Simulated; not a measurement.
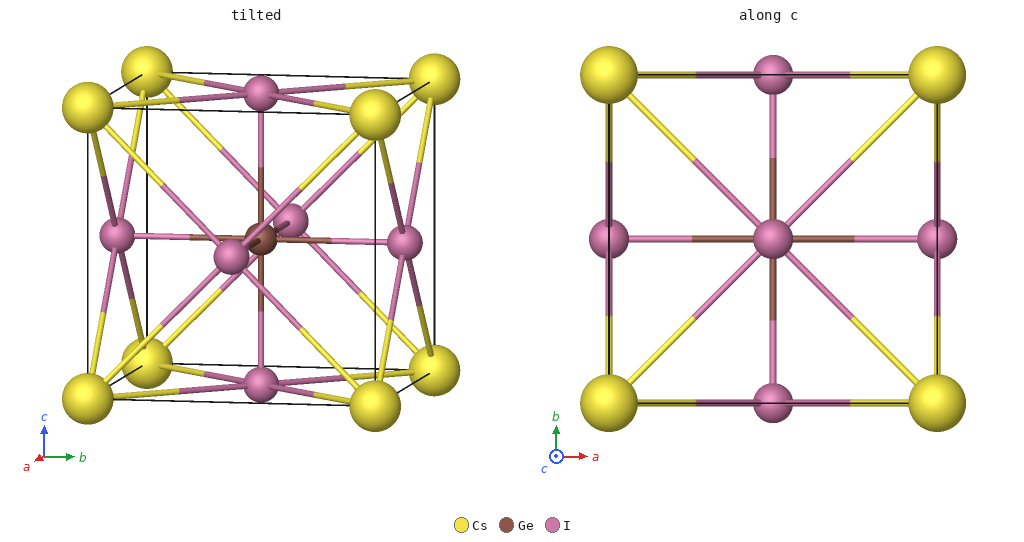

This ball-and-stick model is shown slightly off an axis and along the c axis. The lines enclose the conventional unit cell; boundary atoms appear with their images.

CsGeI3, cubic perovskite, space group Pm-3m (No. 221), a = 6.260 Å, b = 6.260 Å, c = 6.260 Å, α = 90.00°, β = 90.00°, γ = 90.00°. Origin of the cell: a structure type filled with these elements by a generator (whether the compound takes this form wasn't checked). The cell was then strained or its atoms displaced on purpose. It was run through an electronic-structure code as a DFT input.

This one geometry was computed with an electronic-structure code (DFT, plane waves, PAW) at three levels of theory: HSE06, PBE and r2SCAN. It was relaxed with r2SCAN and then strained.

### How does the band gap change with the level of theory?

PBE: a gap of 1.01 eV, direct; r2SCAN: a gap of 1.11 eV, direct; HSE06: a gap of 1.45 eV, direct.

### Collect the results in a table.

| level | cutoff (eV) | k-mesh of the run's cell | gap (eV) | pressure (GPa) |
| --- | --- | --- | --- | --- |
| HSE06 | 420 | 4×4×4 | 1.45 | -2.0 |
| PBE | 420 | 4×4×4 | 1.01 | -1.6 |
| r2SCAN | 500 | 4×4×4 | 1.11 | -2.1 |

Gaps are taken on the k-mesh, the band path or extra points of each run.

Wall time of the runs with 5 atoms in the input: PBE single point, 1.3 s; r2SCAN single point, 3.1 s; HSE06 single point, 75 s. They ran on 4 threads of Intel Xeon 6975P-C (Granite Rapids). Each time covers all that its run computed. The hosts were shared, so the times are rough. The program was a development build.
